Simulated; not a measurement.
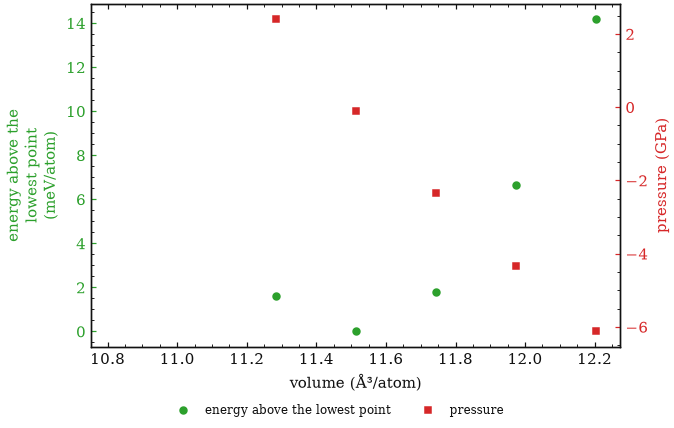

The plot gives the computed energy above the lowest point and pressure against volume for Cu₂O, space group Fm-3m (No. 225) (one of a set of cubic test structures, which need not be the stable phase).

Calculation (development build): equation of state of a cubic crystal from periodic Kohn-Sham density functional theory without spin, third-order Birch-Murnaghan fit to the free energies; pressure corrected for the finite basis. Level: PBE.

```tsv
setting	value
structure type	antifluorite
atoms in cell	3
space group number	225
lattice centring	face-centred primitive
k mesh	12×12×12
occupation method	Fermi–Dirac
occupation width	0.06123 eV
wave cutoff	420 eV
datasets	soft-1 PAW
density tolerance	1e-07 eV
bands	26
density cutoff ratio	4
search for lower states	default
```

The points at volume 10.82 Å³/atom and 11.05 Å³/atom are left out of the plot. What values does the calculation give there?

```tsv
volume (Å³/atom)	energy above the lowest point (meV/atom)	pressure (GPa)
10.82	16.8	8.4
11.05	7.0	5.2
```

Note: cubic model structure, not the ambient form; modest k-mesh, values are not fully converged in k.
